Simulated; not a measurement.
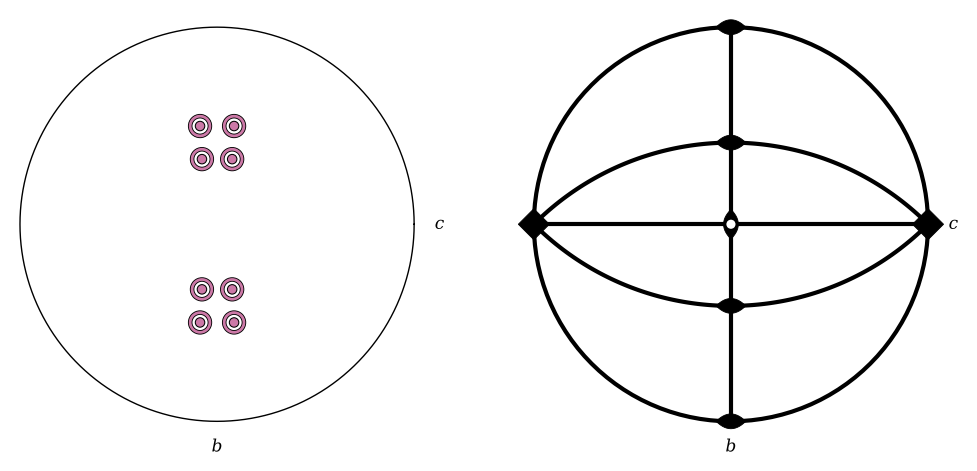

Stereographic projection: filled dots lie in the upper hemisphere, open rings in the lower; heavy lines are mirror planes (a heavy rim: a mirror in the plane of the page); lens, triangle, square and hexagon are 2-, 3-, 4- and 6-fold axes, a lens in an open square is −4, a triangle in an open hexagon −6; thin dashed diameters join the ends of axes that lie in the page; a small open circle marks inversion. The a axis points at the viewer. Left: one general form; right: the symmetry elements. Computed from the symmetry operations of a computed or model structure of composition C, which need not be its known form.

### Identify the point group and its elements.

4/mmm (D4h), order 16, tetragonal system: one fourfold axis, four twofold axes, five mirror planes, an inversion centre.

### Can such a crystal be piezoelectric, pyroelectric or chiral?

It is centrosymmetric, so neither piezoelectric nor pyroelectric; it is not chiral.

Cost: the r2SCAN cell relaxation behind this needed 2.7 min (wall time) on one thread (processor not recorded). The program was a development build.
